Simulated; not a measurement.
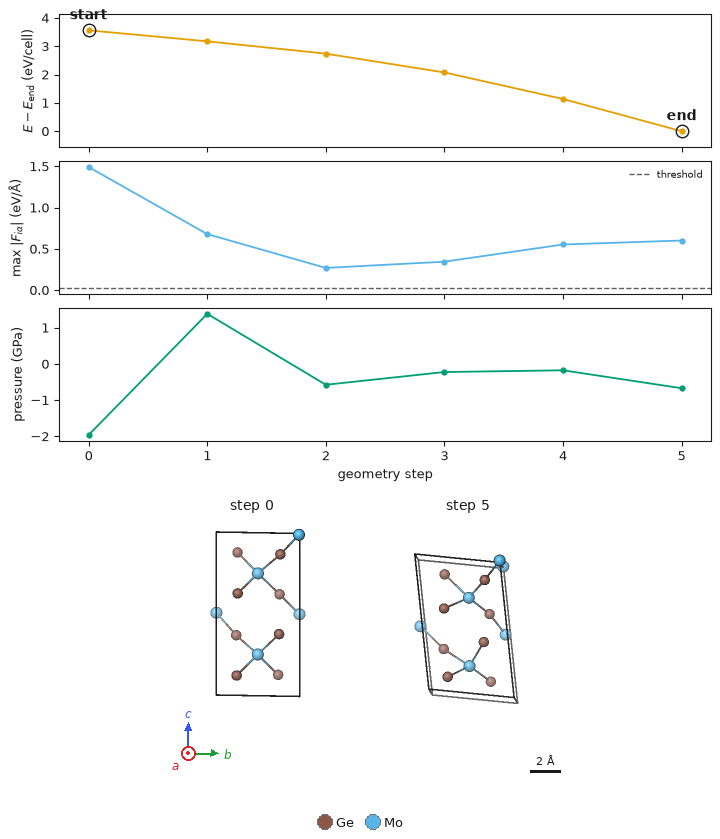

First and last geometry of a relaxation of crystalline Ge2Mo (a generated structure, set up in P1) (coarse preliminary run), with the history of the run. Style: ball-and-stick. Shown: the cell of the calculation, along the a axis.

All numbers below come from DFT PBE, scalar-relativistic, plane waves, PAW. Settings: plane-wave cutoff 420 eV; k-point mesh 4 × 4 × 2; occupations gaussian; smearing width 0.2 eV; no spin polarisation; cell and atoms relaxed; force threshold 0.025 eV/Å; at most 60 steps.

Question: Did the run converge, and what did it change?

Answer: The run was cut off at its time limit before it had confirmed the relaxation, so the last structure need not be the relaxed one. The atom that moves furthest relative to the cell is a Mo atom (0.50 Å roughly along [3 0 1]). Largest moves by element: Mo 0.50 Å, Ge 0.48 Å. The volume changes by −14.1 %, with a 5.673 → 5.869 Å (+3.4 %), b 5.618 → 5.795 Å (+3.2 %), c 11.009 → 9.229 Å (−16.2 %), α 91.0° → 101.9°, β 88.8° → 79.6°, γ 91.0° → 96.2°. Some distances before and after: Ge–Mo 2.546 → 2.410 Å, Ge–Mo 2.301 → 2.416 Å, Ge–Mo 2.469 → 2.374 Å, Ge–Mo 2.480 → 2.403 Å. Bond angles that change, for instance: Ge–Mo–Ge 110.2° → 136.5°, Ge–Mo–Ge 104.8° → 79.0°, Ge–Mo–Ge 111.6° → 135.3°. The space group stays P1 (No. 1). Over 5 geometry steps the energy falls by 3.561 eV per cell of the calculation. The largest force component goes from 1.5 to 0.6 eV/Å. The pressure goes from −1.96 to −0.67 GPa.

| step | E − E(0), meV/atom | largest force component, eV/Å | pressure, GPa | volume, Å³/atom |
| --- | --- | --- | --- | --- |
| 0 | 0.00 | 1.4917 | -1.96 | 29.224 |
| 1 | -32.32 | 0.6794 | 1.38 | 27.543 |
| 2 | -68.59 | 0.2698 | -0.57 | 27.840 |
| 3 | -123.88 | 0.3451 | -0.22 | 26.941 |
| 4 | -201.93 | 0.5537 | -0.17 | 26.000 |
| 5 | -296.79 | 0.6017 | -0.67 | 25.105 |

Time and hardware: the PBE cell relaxation behind this (12 atoms in its input) was stopped at its time limit after 5.3 min of wall time on one thread of Intel Xeon at 2.8 GHz (Skylake/Cascade Lake), with a peak memory of 0.9 GiB. Launch command: `dft run input.yaml --threads 1 --pin off --max-ram 2560MiB --backend cpu --events-out ev --progress --plain --runs-dir out`. The host was shared, and the program was a development build.
